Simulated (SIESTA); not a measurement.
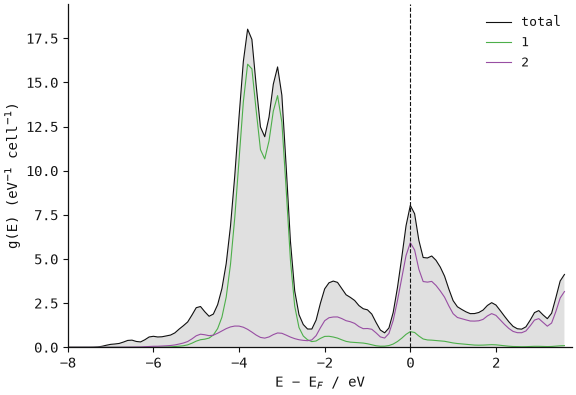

Density of states. Energies are counted from the Fermi level. The partial curves are projected on the basis orbitals (Mulliken partition).

Structure: ZrCu, space group Fd-3m (No. 227), 4 atoms in the primitive cell, relaxed by the run before; cubic a = 6.532 Å.

Level of theory: PBE, PseudoDojo 0.4 standard (PBE files), DZP (energy shift 0.002 Ry) basis, no spin polarisation, no spin-orbit coupling, 5×5×5 k mesh in the self-consistent step, Fermi-Dirac smearing of 0.05 eV; code SIESTA.

Question: Assign each number in the legend. The candidates: Cu d, Zr d.

Answer: 1 is Cu d; 2 is Zr d.

Question: Metal or insulator, and how many states lie at the Fermi level?

Answer: It is a metal. The density of states is about 7.6 per eV and cell at the Fermi level (mean within 0.1 eV) and changes fast nearby: within 0.3 eV it runs from 3.4 to 8 per eV and cell.

The density of states was taken on a 8×8×8 mesh with a broadening of 0.2 eV. The basis of atomic orbitals isn't converged, which shifts gaps and empty levels. With so many states at the Fermi level a magnetic or distorted state may lie lower. The k mesh is thin for a metal, so its Fermi level is uncertain by some hundredths of an eV. The cell was built by a generator and needn't be a form met in nature.

Cost: the SIESTA run behind this (4 atoms in its input) took 2.6 min of wall time on one thread of Arm Neoverse V2. The command was `siesta ZrCu.fdf > ZrCu.out 2>&1`. The host was shared with other jobs.
